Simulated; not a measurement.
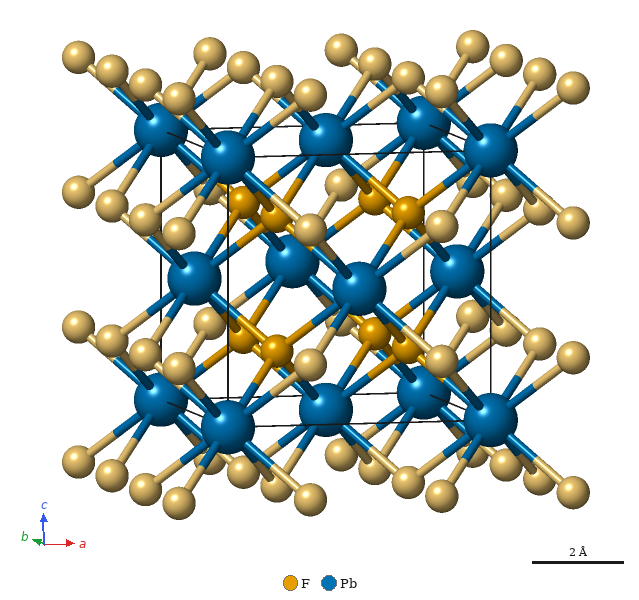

Shown here is a ball-and-stick view of the crystal, taken slightly off an axis. Thin lines show the drawn cell (a repeat of the simulation cell), with boundary atoms drawn in all their periodic places. The bonded neighbours beyond the faces are included, in fainter colours.

PbF$_{2}$, a = 6.001 Å, b = 6.001 Å, c = 6.001 Å, α = 89.97°, β = 89.97°, γ = 89.97°. Within 0.01 Å the space group is Fm-3m (No. 225), face-centred cubic: fluorite (CaF₂ type). The initial geometry was a structure type filled with these elements by a generator (whether the compound takes this form wasn't checked). Earlier steps of the study, as a rule a relaxation of our own, may have changed the cell and positions, so they can lie some per cent off the listed ones. It was the input of a calculation with the program.

This one geometry was computed with an electronic-structure code (DFT, plane waves, PAW) at six levels of theory: r2SCAN, LDA, PBE with spin-orbit coupling, PBE, HSE06 and PBEsol.

Q: Which level gives the highest pressure at this volume, and what does that say about its equilibrium volume?

A: Highest: PBE with spin-orbit coupling (-0.1 GPa) and PBE (0.0 GPa), which points to the largest equilibrium volume. Lowest, with the smallest volume: LDA (-6.7 GPa). Levels within 0.5 GPa of each other can't be told apart.

Q: How does the band gap change with the level of theory?

A: PBE with spin-orbit coupling: a gap of 4.04 eV on the k-mesh; LDA: a gap of 4.26 eV on the k-mesh; PBEsol: a gap of 4.32 eV on the k-mesh; PBE: a gap of 4.42 eV, indirect; r2SCAN: a gap of 4.95 eV on the k-mesh; HSE06: a gap of 5.79 eV on the k-mesh.

Q: Collect the results in a table.

A:
| level | cutoff (eV) | k-mesh of the run's cell | gap (eV) | pressure (GPa) |
| --- | --- | --- | --- | --- |
| r2SCAN | 500 | 10×10×10 | 4.95 | -2.8 |
| LDA | 420 | 10×10×10 | 4.26 | -6.7 |
| PBE with spin-orbit coupling | 420 | 10×10×10 | 4.04 | -0.1 |
| PBE | 420 | 10×10×10 | 4.42 | 0.0 |
| HSE06 | 420 | 6×6×6 | 5.79 | -1.6 |
| PBEsol | 420 | 10×10×10 | 4.32 | -3.5 |

Gaps are taken on the k-mesh, the band path or extra points of each run.

Wall-clock times with 3 atoms in the input: LDA single point, 3.6 s; PBEsol single point, 3.7 s; r2SCAN single point, 12 s; PBE single point, 21 s; PBE single point with spin-orbit coupling, 28 s; HSE06 single point, 37 s. They ran on 2 threads of Arm Neoverse V1. Launch command: `dft run input.yaml --threads 2 --pin off --max-ram 2662MiB --backend cpu --events-out ev --progress --plain --runs-dir out`. Each time covers all that its run computed. The hosts were shared, and the program was a development build.
